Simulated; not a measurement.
This input was run:

```
crystal:
  lattice:
    - [0.0, 2.5180157553, 2.5180157553]
    - [2.5180157553, 0.0, 2.5180157553]
    - [2.5180157553, 2.5180157553, 0.0]
  atoms:
    - { symbol: Pa, position: [0.5, 0.5, 0.5], spin: 0.96 }
    - { symbol: O, position: [0.0, 0.0, 0.0] }
basis:
  ecutwfc: 420
  ecutrho_ratio: 4
kpoints:
  mp_grid: { grid: [10, 10, 10] }
hamiltonian:
  xc: pbe
  hubbard: { sites: [{ species: Pa, l: f, u_eff: 3.0 }] }
scf:
  occupations: { method: gaussian, width: 0.05 }
  lower_state_search: "off"
output:
  forces: true
  stress: true
  eigenvalues: true
  populations: true
  hubbard: { sites: [{ species: Pa, l: f }] }
magnetization:
  spin_polarized: true
elastic:
  mode: relaxed_ion
  stencil: two_point
checkpoint:
  read: start.run
  write: ck
  compress: false
  write_wavefunctions: false
  write_every: 100000
```

How will the Pa f shell be filled?

Counting eigenvalues over 0.6 as filled, Pa has 1 filled f state (f¹), 1 up and 0 down; the eigenvalues sum to 1.7. The small eigenvalues come from mixing with neighbours' orbitals.

Spin-orbit coupling is left out, which matters for Pa. Open shells can settle in several states, and this one need not be the lowest.

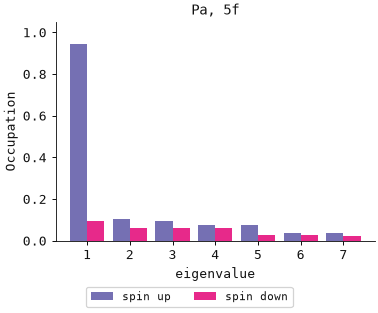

Eigenvalues of the local occupation matrix of the f shell (Löwdin-orthogonalised atomic projectors).

Figure made from data computed with an electronic-structure code.

Time and hardware: a run of the PBE+U elastic-constant calculation behind this (2 atoms in its input) took 76 s of wall time on 2 threads (processor not recorded). The program was a development build.
